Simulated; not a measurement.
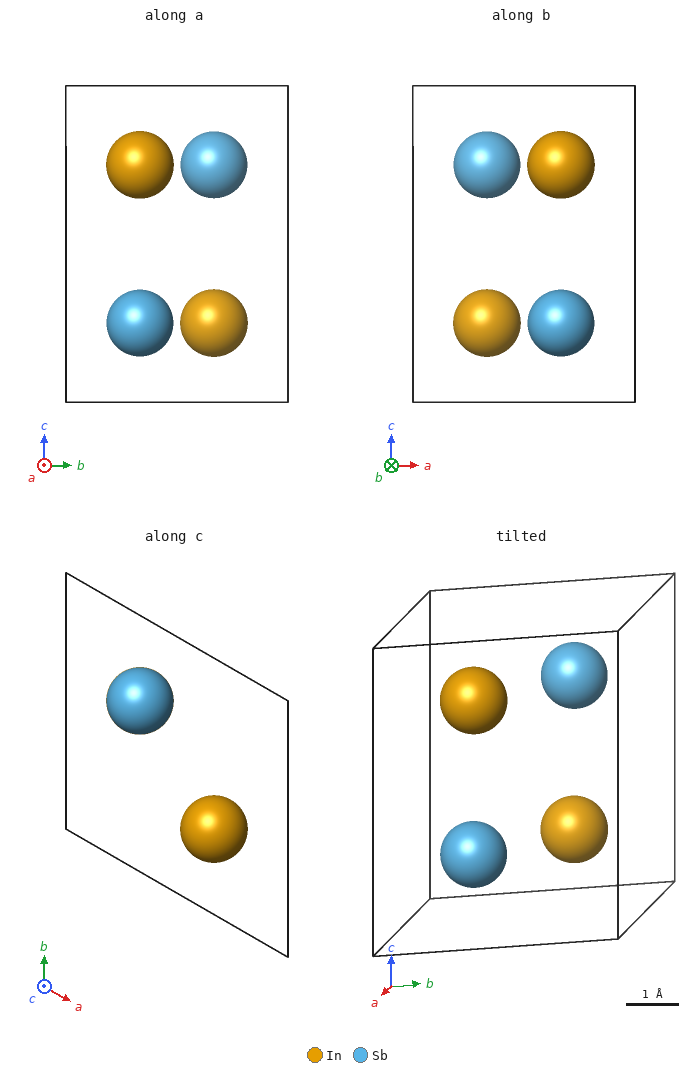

Shown here is a spheres-only view of the crystal, taken along the a axis, along the b axis, along the c axis and slightly off an axis. One conventional unit cell is framed, with atoms on its boundary repeated.

Lattice parameters: a = 4.9994 Å, b = 4.9994 Å, c = 6.1706 Å, α = 90.000°, β = 90.000°, γ = 120.000°.

**Convert the drawing into a CIF in P1 with every atom of the cell.**

```cif
data_structure
_symmetry_space_group_name_H-M 'P 1'
_symmetry_Int_Tables_number 1
_cell_length_a 4.9994
_cell_length_b 4.9994
_cell_length_c 6.1706
_cell_angle_alpha 90.000
_cell_angle_beta 90.000
_cell_angle_gamma 120.000
_cell_volume 133.57
loop_
_atom_site_label
_atom_site_type_symbol
_atom_site_fract_x
_atom_site_fract_y
_atom_site_fract_z
_atom_site_occupancy
In1 In 0.3333 0.6667 0.2500 1
In2 In 0.6667 0.3333 0.7500 1
Sb1 Sb 0.6667 0.3333 0.2500 1
Sb2 Sb 0.3333 0.6667 0.7500 1
```

The model was built from a structure type filled with these elements by a generator (whether the compound takes this form wasn't checked). A relaxation with DFT, r2SCAN+rVV10, plane waves, PAW gave the geometry drawn.

Run time: the r2SCAN+rVV10 relaxation behind this (4 atoms in its input) took 29 s of wall time on 2 threads of AMD EPYC 7R13 (Zen 3), with a peak memory of 1.2 GiB. The command was `dft run input.yaml --threads 2 --pin off --max-ram 20275MiB --backend cpu --events-out ev --progress --plain --runs-dir out`. The host was shared, and the program was a development build.
